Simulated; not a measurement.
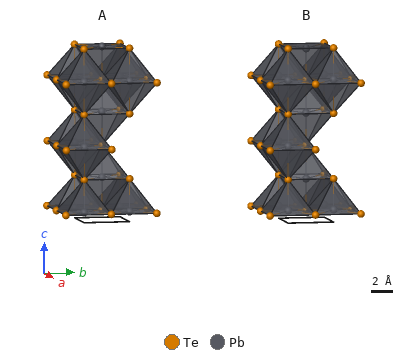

Two geometries of a slab of composition Te₆Pb₆, drawn at one scale. One is the start of a relaxation, the other its converged end. The picture is a polyhedral view of the cell of the calculation, outlined in the plane, without the vacuum, seen slightly off an axis.

These are results of DFT, PBEsol, PAW, plane waves, not measurements. (plane-wave cutoff 420 eV; k-point mesh 6 × 6 × 1; no spin polarisation; atoms relaxed in a fixed cell; force threshold 0.03 eV/Å; at most 80 steps)

Q: Which one is relaxed?

A: Structure B is the relaxed one. The energy falls by 0.158 eV per cell of the calculation in 3 geometry steps. Largest force component: 0.45 eV/Å at the start, 0.018 eV/Å at the end. A Pb atom moves most relative to the structure's centre: 0.20 Å along the normal (+c). Largest moves by element: Pb 0.20 Å, Te 0.06 Å. The lattice vectors keep their values. Among the contacts that change: Pb–Te 3.218 → 3.042 Å, Pb–Te 3.244 → 3.097 Å, Pb–Te 3.285 → 3.147 Å, Pb–Te 3.210 → 3.347 Å. Bond angles that change, for instance: Pb–Te–Pb 178.8° → 171.5°, Te–Pb–Te 178.8° → 171.5°, Pb–Te–Pb 178.6° → 171.5°.

The PBEsol relaxation behind this (12 atoms in its input) took 5.8 s (wall time) on one NVIDIA GB200 GPU, with 8 threads of Arm Neoverse V2. Command: `dft run in.yaml --threads 8 --pin off --max-ram 118750MiB --runs-dir r --events-out ev --progress --plain --backend cuda --devices 0, --max-vram 170GiB`. The host was shared, and the program was a development build.
